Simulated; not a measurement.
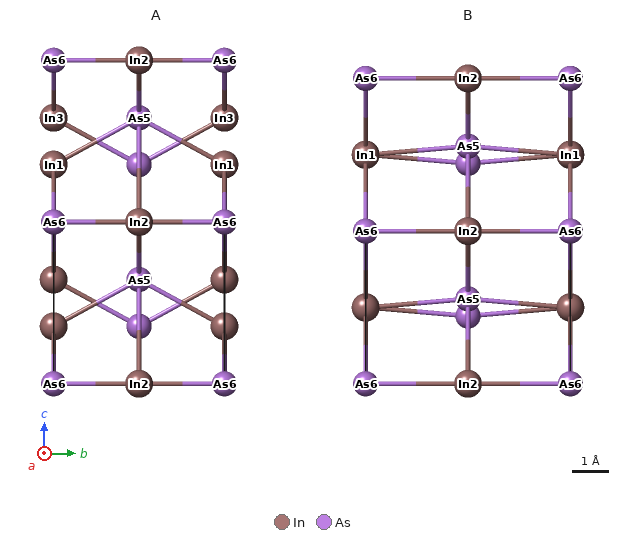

Two geometries of a crystal of InAs (a generated structure, set up in Pmma) (coarse preliminary run), drawn at one scale. One is the start of a relaxation, the other its converged end. A ball-and-stick model of the cell of the calculation, repeated 1 × 1 × 2 with one cell outlined, seen along the a axis.

The calculation used DFT PBE, scalar-relativistic, plane waves, PAW. Settings: plane-wave cutoff 420 eV; k-point mesh 2 × 4 × 4; occupations gaussian; smearing width 0.1 eV; no spin polarisation; cell and atoms relaxed; force threshold 0.04 eV/Å; at most 70 steps.

Which of the two is the end point?

Structure B is the relaxed one. After 8 accepted moves (11 points after the start) the energy has fallen by 441 meV per atom. Largest force component: 1.4 eV/Å at the start, 0.014 eV/Å at the end. The pressure goes from 17.10 to 0.02 GPa. The line search rejected the trial step at point 9 of the run, counted from 0. The SCF was repeated twice at an unchanged geometry on a basis and grid sized afresh for the cell, which shifted the energy by 4.4 meV per atom at most. The largest moves relative to the cell, 0.61 Å, are those of In atoms. Largest moves by element: In 0.61 Å, As 0.37 Å. The drawn cell changes as follows: a 8.334 → 8.016 Å (−3.8 %), b 4.745 → 5.687 Å (+19.8 %), c 4.493 → 4.242 Å (−5.6 %); the volume changes by +8.8 %. Some distances before and after: As–In 3.568 → 2.923 Å, As–In 3.568 → 3.096 Å, As–In 2.373 → 2.843 Å, As–In 2.625 → 2.913 Å. New bonds form: As–In (3.57 → 2.92 Å). Among the angles between lasting bonds that change: As–In–As 122.6° → 170.1°, In–As–In 122.6° → 170.1°, As–In–As 105.1° → 86.9°. The space group stays Pmma (No. 51). The run took 3.8 min on 1 thread of Arm Neoverse V1, with other jobs on the host, peak memory 0.53 GiB.

Limits of the set-up: the k-point mesh is coarse for a cell with partly filled bands.
